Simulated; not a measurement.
```
Mo Te
1.0
     6.55449    0.00000    0.00000
     0.00000    6.55449    0.00000
     0.00000    0.00000    6.55449
Mo Te
4 8
Direct
  0.00000 0.00000 0.00000
  0.50000 0.50000 0.00000
  0.50000 0.00000 0.50000
  0.00000 0.50000 0.50000
  0.25000 0.25000 0.25000
  0.75000 0.75000 0.25000
  0.75000 0.25000 0.75000
  0.25000 0.75000 0.75000
  0.75000 0.25000 0.25000
  0.25000 0.75000 0.25000
  0.25000 0.25000 0.75000
  0.75000 0.75000 0.75000
```

Space group Fm-3m; started from the fluorite prototype, which need not be the ambient phase; computed without spin polarisation.

Method: DFT, PBEsol, plane waves, PAW.

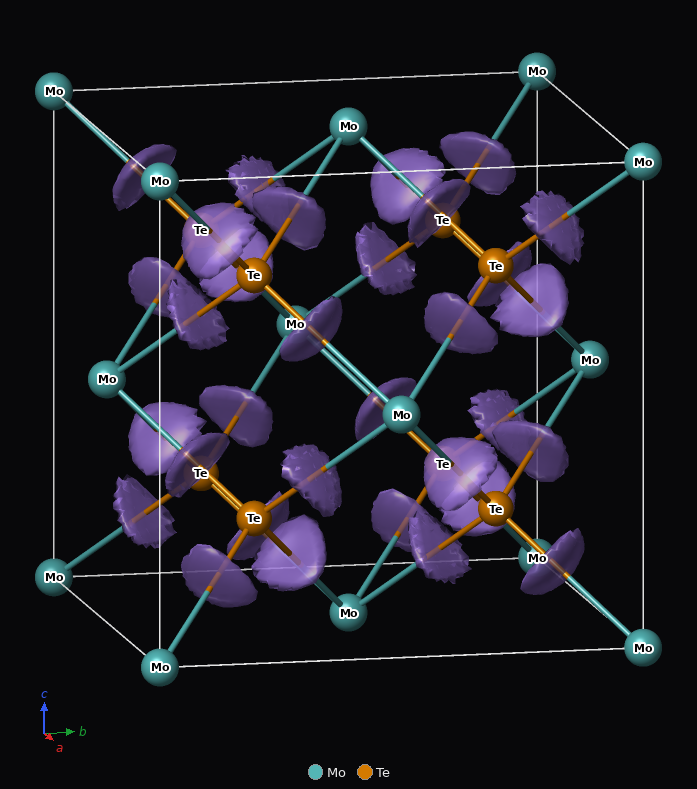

Te₂Mo. Isosurface of the ELF at 0.6 (purple), seen slightly off an axis. Only the valence region is drawn (cores and ρ < 0.01 e/Å³ removed). Sticks mark near contacts.

In a PAW calculation such maps are meaningful between the atoms, not at the nuclei.

Where are the electrons localised?

Answer. At this value the surface marks out 32 regions between bonded Mo–Te atoms (shared pairs), counted in one cell of 12 atoms. Regions shared between cells count once.

Values along some short contacts:
Te–Mo (2.84 Å): the ELF peaks at about 0.65 between the atoms.

Run time: the PBEsol relaxation behind this (3 atoms in its input) took 5.1 s on 2 threads of AMD EPYC 7R13 (Zen 3), with a peak memory of 0.61 GiB. Command: `dft run input.yaml --threads 2 --pin off --max-ram 20275MiB --backend cpu --events-out ev --progress --plain --runs-dir out`. The host was shared, so the time is rough. The program was a development build.
